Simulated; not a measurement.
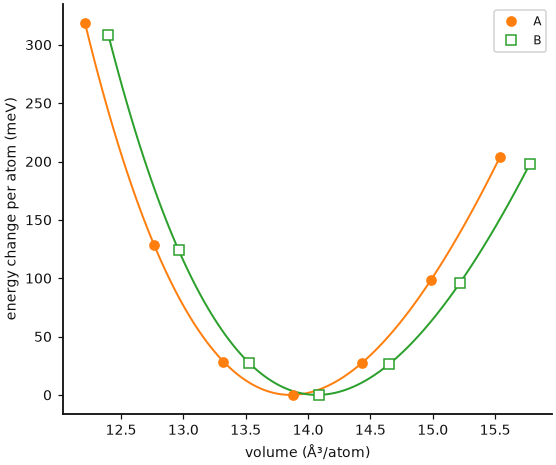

The figure compares two calculations of the energy against volume, each curve from its own zero. The first is for Ir, space group P6_3/mmc (No. 194).

The cell holds 4 atoms.

Method: plane-wave DFT, scalar-relativistic PAW made under PBE with cores redone for the functional, no dispersion; the given relaxed cell is scaled uniformly, energy at zero smearing counts from the unscaled cell, pressure at the given Fermi-Dirac smearing is positive in compression. Level: LDA, no spin polarisation.

wave cutoff 420 eV; smearing width 0.1 eV; k mesh 15×15×4.

In the second, the level changes from LDA to PBEsol, each curve being scaled from that level's own relaxed cell.

Question: Which of A and B is the second calculation, and what did the change do?

Answer: B. The equilibrium volume rises from 13.86 to 14.07 Å³/atom (+1.5 %) and the bulk modulus falls from 404 to 385 GPa (−4.7 %).

V0 and the bulk modulus come from third-order Birch–Murnaghan fits.

Cost: 14 timed runs behind this (inputs of 4 atoms) took 2.7 to 5.2 s of wall time each (median 3.3 s), on 2 threads (processor not recorded). The program was a development build.
